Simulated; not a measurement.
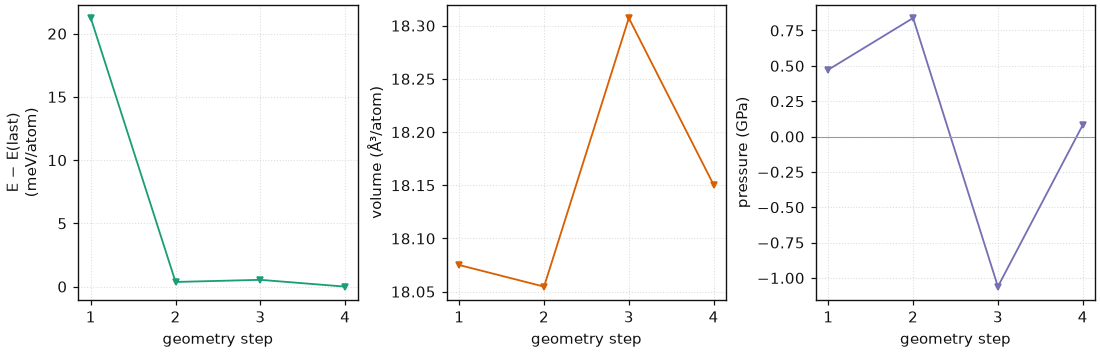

History of a geometry optimisation. The run: Au (P6_3/mmc, 2 atoms in the cell), by the program, DFT PBE, scalar-relativistic, plane waves, PAW; cutoff 420 eV, 6×6×4 k-mesh, Gaussian smearing of 0.1 eV. Atoms and cell relax. A closing SCF on a freshly chosen basis isn't drawn.

The optimisation met its thresholds at geometry 4, counting the start as the first. The energy fell by about 21 meV/atom from the first step to the last. Step 3 went uphill and was rejected by the line search. All forces vanish by symmetry, so only the cell moves. The volume grows from 18.08 to 18.15 Å³ per atom (+0.4 %), overshooting to 18.31 at step 3, as the pressure goes from 0.47 GPa to about 0 GPa.

Run time: the PBE cell relaxation behind this (2 atoms in its input) took 4.7 s (wall time) on one thread (processor not recorded). The program was a development build.
